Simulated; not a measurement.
System: SnSe, space group I4mm, 2 atoms in the cell.

```cif
data_structure
_symmetry_space_group_name_H-M 'P 1'
_symmetry_Int_Tables_number 1
_cell_length_a 4.2979
_cell_length_b 4.2979
_cell_length_c 4.2979
_cell_angle_alpha 120.147
_cell_angle_beta 120.147
_cell_angle_gamma 89.745
_cell_volume 56.01
loop_
_atom_site_label
_atom_site_type_symbol
_atom_site_fract_x
_atom_site_fract_y
_atom_site_fract_z
_atom_site_occupancy
Sn1 Sn 0.26177 0.26177 0.00000 1
Se1 Se 0.73823 0.73823 0.00000 1
```

Computed with an electronic-structure code: DFT PBE, scalar-relativistic, plane waves, PAW, no spin polarisation, 12×12×12 k mesh, 420 eV cutoff, Gaussian smearing of 0.02 eV.

What does the calculation give for the electronic structure? The path is Γ–X–P–N–Γ–M–S|S0–Γ|X–R|G–M.

The material is gapped. The gap along this path is 0.33 eV, from the valence-band top between P and N to the conduction-band bottom between P and N; the smallest direct gap, between P and N, is only slightly larger at 0.39 eV. The top valence band spans 3.5 eV and the lowest conduction band 3.8 eV. The direct gaps are 6.44 eV at X, 2.45 eV at P and 6.22 eV at Γ. By projected weight, the top eV of the valence band is Se 4p (60 %), Sn 5s (25 %) and Sn 5p (15 %); the bottom eV of the conduction band is Sn 5p (75 %).

The structure is an invented one, so it need not be a known or stable phase.

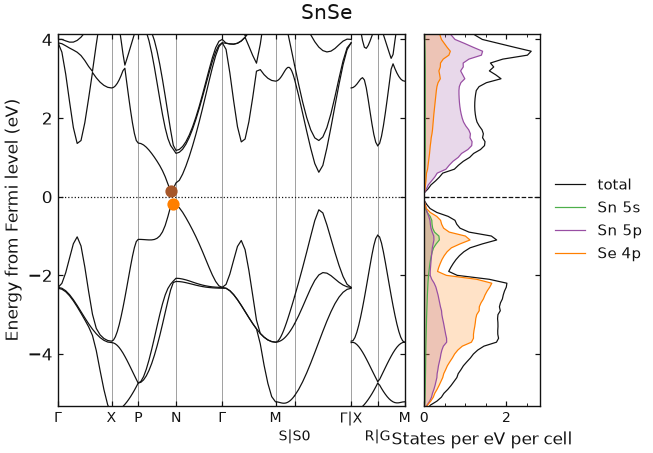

Band structure and density of states. Energies are counted from the Fermi level. The partial curves are projected on Löwdin-orthogonalised atomic shells.

Run time: the PBE single point behind this (2 atoms in its input) took 74 s on one thread of Arm Neoverse V1, with a peak memory of 0.58 GiB. Launch command: `dft run input.yaml --threads 1 --pin off --max-ram 2560MiB --backend cpu --events-out ev --progress --plain --runs-dir out`. The host was shared, so the time is rough. The program was a development build.
